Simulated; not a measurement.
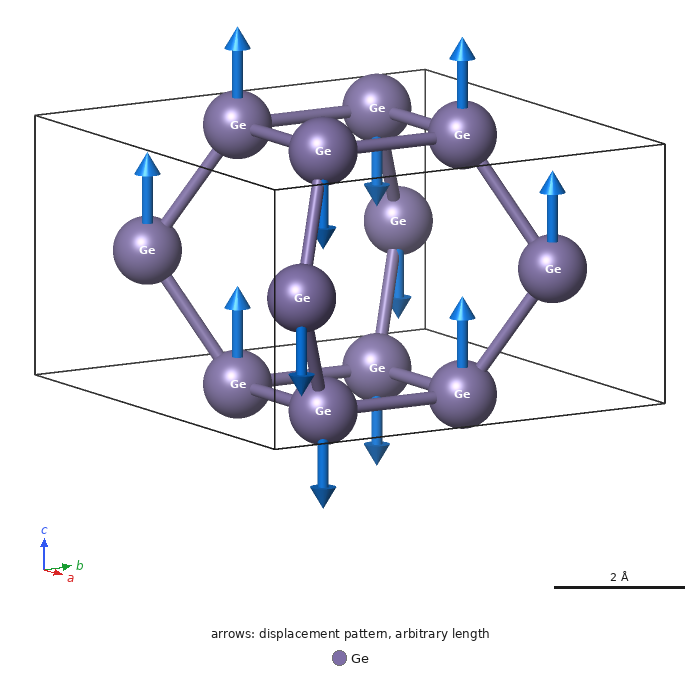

One vibrational mode of a crystal of Ge (a generated structure) at the zone centre. Displacements are drawn as blue arrows; their common scale and sign are arbitrary. The picture is a ball-and-stick view of the conventional cell (2 times the calculation's cell), seen from a free direction. Lengths and directions refer to the drawn axes.

All numbers below come from DFT PBE, scalar-relativistic, plane waves, PAW. (plane-wave cutoff 420 eV; k-point mesh 14 × 14 × 14; occupations fermi dirac; smearing width 0.15 eV; no spin polarisation)

The frequencies depend somewhat on the k-mesh and the smearing.

> Describe the mode and give its frequency.

This is the B₁u mode at 73 cm⁻¹, the lowest optical level, silent by symmetry (neither infrared- nor Raman-active). All motion is along c; atoms of one kind move against one another, with no net shift of their sublattice.

Timing: the PBE phonon run behind this took 20 min (wall time) on one thread of Intel Xeon Platinum 8259CL (Skylake/Cascade Lake), with a peak memory of 2.8 GiB. The host was shared with other jobs. The program was a development build.
